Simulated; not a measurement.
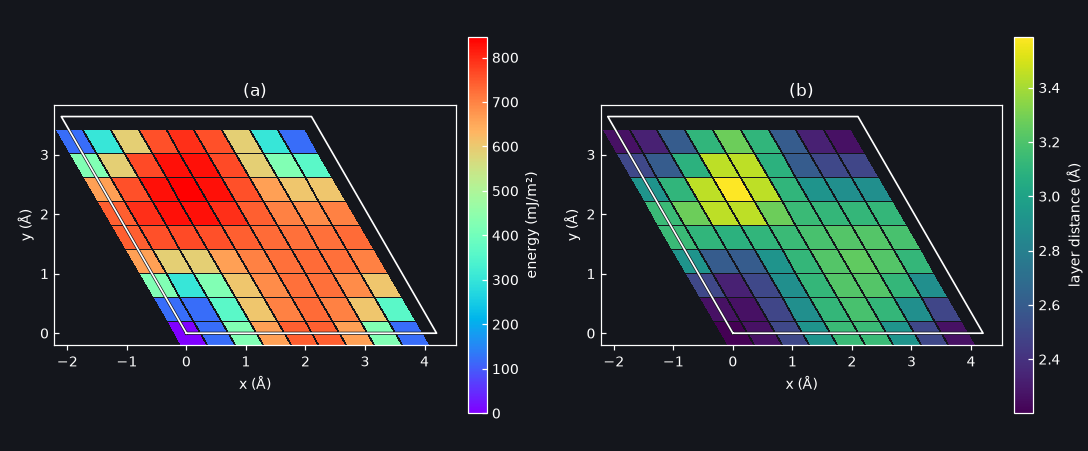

A bilayer of two InP sheets of the honeycomb type, the upper one turned by 180 degrees about the normal (4 atoms in the cell). The upper layer of a bilayer is slid over the lower one; relaxed at each slide: the heights of all atoms; the origin of the map has P4 above In1. Places are given modulo a cell vector. The map is drawn in real space over the plane of the slide. The scan uses a 9 × 9 grid; 19 points were computed and 62 follow by symmetry. Energies are in mJ/m², from the lowest grid point. The relaxed layer distance jumps between some neighbouring points. Computed with DFT PBE+D3(BJ), scalar-relativistic, plane waves, PAW. Settings: cutoff 420 eV, k-mesh 9×9×1, gaussian smearing 0.05 eV, no spin polarisation.

Panel (a) is the energy and panel (b) the computed layer distance on the same grid.

Drawn: one coloured cell a grid point, the outline of one cell of the plane.

**How does the layer distance vary over the map, and what is it at the lowest grid point?**

It runs from 2.20 Å at (0/9, 0/9) of the cell vectors to 3.59 Å at (3/9, 6/9) of the cell vectors. At the lowest grid point, (0/9, 0/9) of the cell vectors, it is 2.20 Å.

Time and hardware: the run behind this (4 atoms in its input) needed 10 min of wall time on one thread of AMD EPYC 9R45 (Zen 5). The command was `dft run input.yaml --threads 1 --pin off --max-ram 3072MiB --backend cpu --events-out ev --progress --plain --runs-dir out`. The host was shared with other jobs. The program was a development build.
